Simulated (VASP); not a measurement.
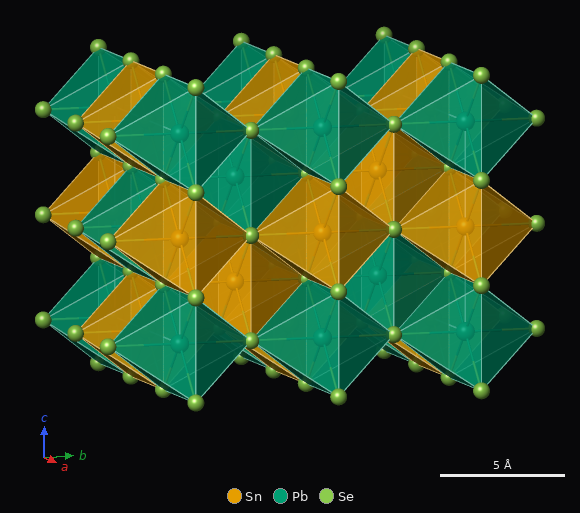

Crystalline SnPbSe2 (a generated structure, set up in Imma), before the relaxation. A polyhedral model of the conventional cell (2 times the calculation's cell), seen slightly off an axis. Lengths and directions refer to the drawn axes.

The run lets cell and atoms move.

All numbers below come from Kohn-Sham DFT of a periodic cell, PBEsol, VASP PAW PBE potentials, recommended in VASP 6.6.1.

Input file:
```
SYSTEM = SnPbSe2
ALGO     = Normal         ! electronic algorithm
EDIFF    = 1E-6           ! SCF threshold, eV
EDIFFG   = -0.01          ! ionic threshold
ENCUT    = 600            ! plane-wave cutoff, eV
GGA      = PS             ! functional
IBRION   = 2              ! ionic algorithm
ISIF     = 3              ! what is computed and relaxed
ISMEAR   = 0              ! smearing method
KPAR     = 4            
LASPH    = .TRUE.         ! aspherical terms in the spheres
LCHARG   = .FALSE.        ! write CHGCAR
LREAL    = .FALSE.        ! projectors in reciprocal space
LWAVE    = .FALSE.        ! write WAVECAR
NELM     = 80             ! most SCF steps
NSW      = 90             ! ionic steps
PREC     = Accurate       ! precision mode
SIGMA    = 0.03           ! smearing width, eV
```

Launched with:
```bash
cat potpaw_PBE.64/Sn_d/POTCAR potpaw_PBE.64/Pb_d/POTCAR potpaw_PBE.64/Se/POTCAR > POTCAR
mpirun -np 4 vasp_std > vasp.out
```

The structure:
```
CELL_PARAMETERS angstrom
0.00000 6.07065 -6.07065
-6.07065 0.00000 -6.07065
-6.07065 6.07065 0.00000
ATOMIC_POSITIONS crystal
Sn 0.50000 0.50000 0.00000
Sn 0.00000 0.50000 0.00000
Sn 0.50000 0.00000 0.00000
Sn 0.00000 0.50000 0.50000
Pb 0.00000 0.00000 0.00000
Pb 0.50000 0.50000 0.50000
Pb 0.50000 0.00000 0.50000
Pb 0.00000 0.00000 0.50000
Se 0.75000 0.75000 0.25000
Se 0.25000 0.75000 0.25000
Se 0.75000 0.25000 0.25000
Se 0.25000 0.25000 0.25000
Se 0.75000 0.75000 0.75000
Se 0.25000 0.75000 0.75000
Se 0.75000 0.25000 0.75000
Se 0.25000 0.25000 0.75000
```

Question: Where does the relaxation end?

Answer: Over 4 geometry steps the energy falls by 4.0 meV per atom. The largest force component goes from 0.18 to 0.0044 eV/Å. Pressure: −0.99 GPa at the start and 0.03 GPa at the end. The largest moves relative to the cell, 0.047 Å, are those of Se atoms. Pb and Sn stay in place. The drawn cell changes as follows: a = c 8.585 → 8.527 Å (−0.7 %), b 12.141 → 12.060 Å (−0.7 %); the volume changes by −2.0 %. Among the contacts that change: Se–Sn 3.035 → 2.982 Å, Pb–Se 3.035 → 3.015 Å, Se–Sn 3.035 → 3.015 Å, Pb–Se 3.035 → 3.048 Å. The space group stays Imma (No. 74).

The PBEsol cell relaxation behind this (16 atoms in its input) took 36 min on 4 MPI ranks of Intel Xeon 6975P-C (Granite Rapids). The host was shared, so the time is rough.
